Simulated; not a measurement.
A series of calculations on CO

### Relaxation

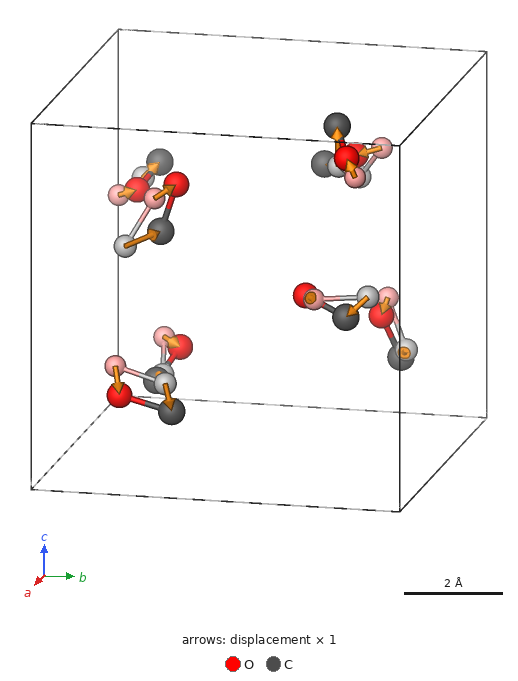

This is a relaxation of an amorphous cell of composition CO. The starting structure is drawn faded, the final one solid; orange arrows show the displacements, at their true length.

Style: ball-and-stick. Shown: the cell of the calculation, slightly off an axis.

The cell holds 8 CO. The run prepares the start of a later molecular dynamics calculation, from a guessed geometry.

The calculation used an electronic-structure code, DFT r2SCAN, scalar-relativistic, plane waves, PAW.

The input:
```yaml
crystal:
  lattice:
    - [7.741753, 0.0, 0.0]
    - [0.0, 7.741753, 0.0]
    - [0.0, 0.0, 7.741753]
  atoms:
    - { symbol: O, position: [0.8940592, 0.8542202, 0.8775816] }
    - { symbol: C, position: [0.7661214, 0.7789407, 0.8709765] }
    - { symbol: O, position: [0.273581, 0.0656429, 0.6216727] }
    - { symbol: C, position: [0.1291054, 0.0978897, 0.6345437] }
    - { symbol: O, position: [0.9668491, 0.2207636, 0.3424731] }
    - { symbol: C, position: [0.9958854, 0.3629391, 0.3105086] }
    - { symbol: O, position: [0.3777474, 0.213905, 0.2701786] }
    - { symbol: C, position: [0.5071276, 0.2405999, 0.2021576] }
    - { symbol: O, position: [0.7649153, 0.2791551, 0.7519803] }
    - { symbol: C, position: [0.7995548, 0.208072, 0.6261788] }
    - { symbol: O, position: [0.7934932, 0.718667, 0.5102879] }
    - { symbol: C, position: [0.7975648, 0.8662764, 0.5268283] }
    - { symbol: O, position: [0.3344746, 0.7941826, 0.8106387] }
    - { symbol: C, position: [0.2597291, 0.7167724, 0.7081716] }
    - { symbol: O, position: [0.3213578, 0.8073885, 0.3992139] }
    - { symbol: C, position: [0.3206828, 0.8574159, 0.2593013] }
basis:
  ecutwfc: 500.0
kpoints:
  mp_grid: { grid: [1, 1, 1] }
hamiltonian:
  xc: r2scan
scf:
  occupations: { method: fermi_dirac, width: 0.02 }
  lower_state_search: "off"
relax:
  f_tol: 0.3
  max_steps: 15
  adjacent_minimum: "off"
output:
  write_density: true
  write_potential: true
  elf: true
  volumetric_format: npy
```

Run as
```bash
dft run input.yaml --threads 1 --pin off --max-ram 3072MiB --backend cpu --events-out ev --progress --plain --runs-dir out
```

### Atoms of which element are displaced furthest, and by how much?

Carbon: up to 0.97 Å, against 0.61 Å for oxygen.

### What happened in the run?

After 7 accepted moves (9 points after the start) the energy has fallen by 1.488 eV per cell of the calculation. Largest force component left free by the constraints: 3 eV/Å at the start, 0.25 eV/Å at the end. The line search rejected the trial steps at points 6, 7 of the run, counted from 0. The forces were under the threshold at step 5 (counted from 0), but the run went on from there. C10 moves most: 0.97 Å roughly along [−3 2 1]. Largest moves by element: C 0.97 Å, O 0.61 Å. The cell doesn't change. Near-neighbour distances that change, for instance: O11–C12 1.150 → 1.129 Å.

Limits of the set-up: the periodic images lie only 7.7 Å apart, so the values are limited by the cell's size.

### Dynamics

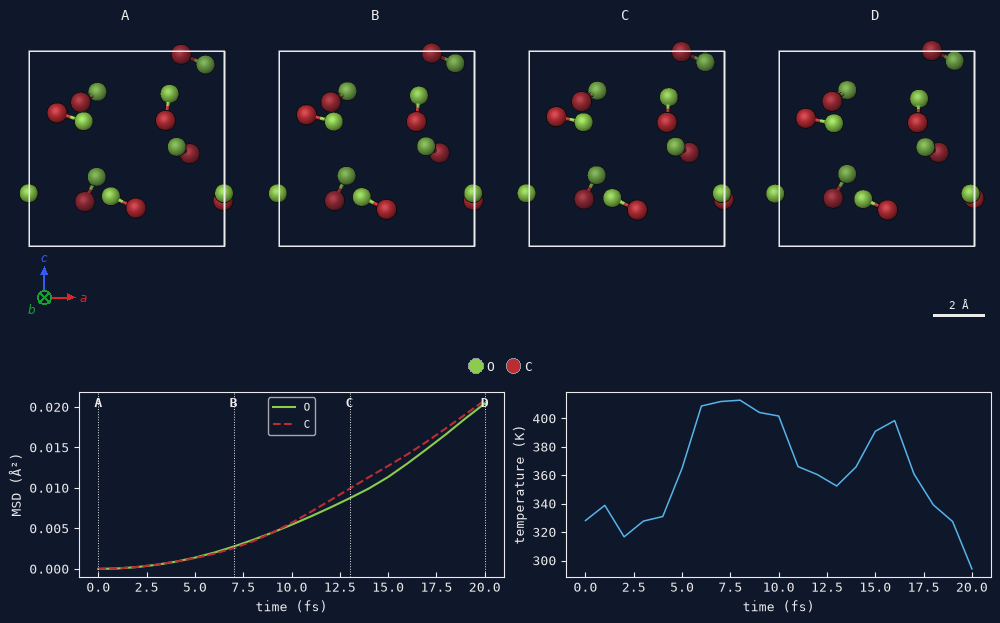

First-principles dynamics of a periodic cell with 8 CO at 0.802 g/cm³, 20 fs long. Frames (A at 0 fs, B at 7 fs, C at 13 fs, D at 20 fs) and the history of the run. Style: ball-and-stick. Shown: the simulation cell, along the b axis.

The calculation used DFT r2SCAN, scalar-relativistic, plane waves, PAW. Run with plane-wave cutoff 500 eV; k-point mesh 1 × 1 × 1; Fermi-Dirac smearing 0.02 eV; Langevin thermostat (NVT); set temperature 350 K; time step 1 fs; friction 0.02 per fs.

Input
```yaml
crystal:
  lattice:
    - [7.741753, 0.0, 0.0]
    - [0.0, 7.741753, 0.0]
    - [0.0, 0.0, 7.741753]
  atoms:
    - { symbol: O, position: [0.90307172, 0.83360779, 0.93090845] }
    - { symbol: C, position: [0.7788846, 0.77837289, 0.98353175] }
    - { symbol: O, position: [0.27944888, 0.11728835, 0.640927] }
    - { symbol: C, position: [0.14322146, 0.14655459, 0.68340962] }
    - { symbol: O, position: [0.99776833, 0.23946583, 0.27184126] }
    - { symbol: C, position: [0.99319993, 0.38007798, 0.2348372] }
    - { symbol: O, position: [0.41870989, 0.26687212, 0.2566113] }
    - { symbol: C, position: [0.54696729, 0.23333568, 0.19617111] }
    - { symbol: O, position: [0.71907353, 0.32777678, 0.78125349] }
    - { symbol: C, position: [0.69841938, 0.28056858, 0.64503965] }
    - { symbol: O, position: [0.75573996, 0.68744019, 0.50934498] }
    - { symbol: C, position: [0.82255408, 0.8123306, 0.47477357] }
    - { symbol: O, position: [0.3498061, 0.72676862, 0.79118485] }
    - { symbol: C, position: [0.26388468, 0.62197799, 0.73807875] }
    - { symbol: O, position: [0.34605033, 0.7959277, 0.35575795] }
    - { symbol: C, position: [0.28544874, 0.8344653, 0.22902228] }
basis:
  ecutwfc: 500.0
kpoints:
  mp_grid: { grid: [1, 1, 1] }
hamiltonian:
  xc: r2scan
scf:
  occupations: { method: fermi_dirac, width: 0.02 }
  lower_state_search: "off"
md:
  timestep: 1
  n_steps: 20
  ensemble: nvt_langevin
  temperature: 350.0
  initial_velocities: maxwell_boltzmann
  seed: 713496
  friction: 0.02
```

Launched with:
```bash
dft run input.yaml --threads 1 --pin off --max-ram 3072MiB --backend cpu --events-out ev --progress --plain --runs-dir out
```

What do the frames and curves show?

Root-mean-square distances from the starting positions over the second half, with the common drift of all atoms taken out: C 0.11 Å, O 0.11 Å. The heavy atoms stay within a fraction of a molecule's size of their starting places; so short a run doesn't tell a liquid from a solid. Over the second half the temperature averages 360 K (spread ±30 K). The potential energy in the second half lies on average 6.9 meV per atom above the first frame.

Limits of the set-up: the periodic images lie only 7.7 Å apart, so the values are limited by the cell's size.

The run took 21 min on 1 thread of Arm Neoverse N1 (shared host), peak memory 1.3 GiB.

### Dynamics

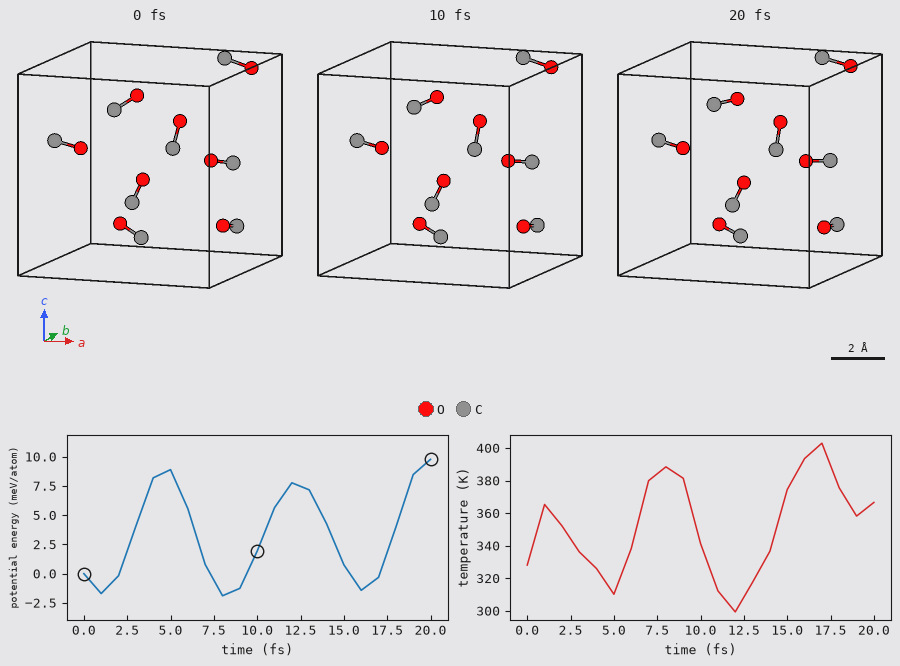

A Born-Oppenheimer molecular dynamics run of a periodic cell with 8 CO at 0.802 g/cm³, 20 fs long. It starts from the last geometry of an earlier run, with fresh velocities. Frames and the history of the run. The picture is a ball-and-stick view of the simulation cell, seen slightly off an axis.

Method: DFT r2SCAN, scalar-relativistic, plane waves, PAW. Set-up: plane-wave cutoff 500 eV; k-point mesh 1 × 1 × 1; Fermi-Dirac smearing 0.02 eV; Langevin thermostat (NVT); set temperature 350 K; time step 1 fs; friction 0.005 per fs.

Q: Describe the run.

A: Over the second half the temperature averages 353 K (spread ±32 K). The potential energy in the second half lies on average 4.4 meV per atom above the first frame. In the second half of the run the atoms are, in the root-mean-square, this far from where they began (common drift taken out): C 0.11 Å, O 0.10 Å. The heavy atoms stay within a fraction of a molecule's size of their starting places; so short a run doesn't tell a liquid from a solid.

Limits of the set-up: the periodic images lie only 7.7 Å apart, so the values are limited by the cell's size.
